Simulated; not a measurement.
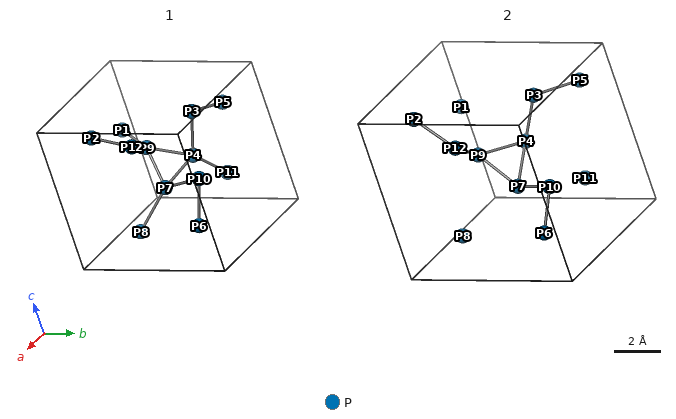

Two geometries of a crystal of P (a generated structure, set up in I2_13) (coarse preliminary run), drawn at one scale. One is the start of a relaxation, the other its converged end. Style: ball-and-stick. Shown: the cell of the calculation, from a free direction.

These are results of DFT PBE, scalar-relativistic, plane waves, PAW, not measurements. Set-up: plane-wave cutoff 420 eV; k-point mesh 4 × 4 × 4; occupations gaussian; smearing width 0.1 eV; no spin polarisation; cell and atoms relaxed; force threshold 0.04 eV/Å; at most 70 steps.

### Which one is relaxed?

Structure 2 is the relaxed one. After 10 accepted moves (12 points after the start) the energy has fallen by 718 meV per atom. Largest force component: 2.9 eV/Å at the start, 0.022 eV/Å at the end. Pressure: 35.36 GPa at the start and 0.27 GPa at the end. The SCF was repeated twice at an unchanged geometry on a basis and grid sized afresh for the cell, which shifted the energy by 13.6 meV per atom at most. The largest moves relative to the cell, 0.67 Å, are those of 12 atoms (P1, P2, P3, P4 and others). P1 goes along [−1 1 2]. The volume changes by +48.0 %, with a = b = c 6.309 → 7.190 Å (+14.0 %). Some distances before and after: P1–P9 2.257 → 3.232 Å, P1–P11 2.680 → 3.563 Å, P11–P12 2.054 → 2.239 Å, P1–P5 2.195 → 2.232 Å. Near contacts open: P1–P9 (2.26 → 3.23 Å), P2–P10 (2.26 → 3.23 Å), P3–P6 (2.26 → 3.23 Å), P4–P11 (2.26 → 3.23 Å). Among the angles between lasting bonds that change: P3–P4–P9 78.1° → 105.7°, P3–P4–P7 111.6° → 128.5°. The space group stays I2_13 (No. 199).

Cost: the PBE cell relaxation behind this (12 atoms in its input) took 1.7 min (wall time) on one thread of Arm Neoverse V1, with a peak memory of 0.43 GiB. Command: `dft run input.yaml --threads 1 --pin off --max-ram 2560MiB --backend cpu --events-out ev --progress --plain --runs-dir out`. The host was shared with other jobs. The program was a development build.
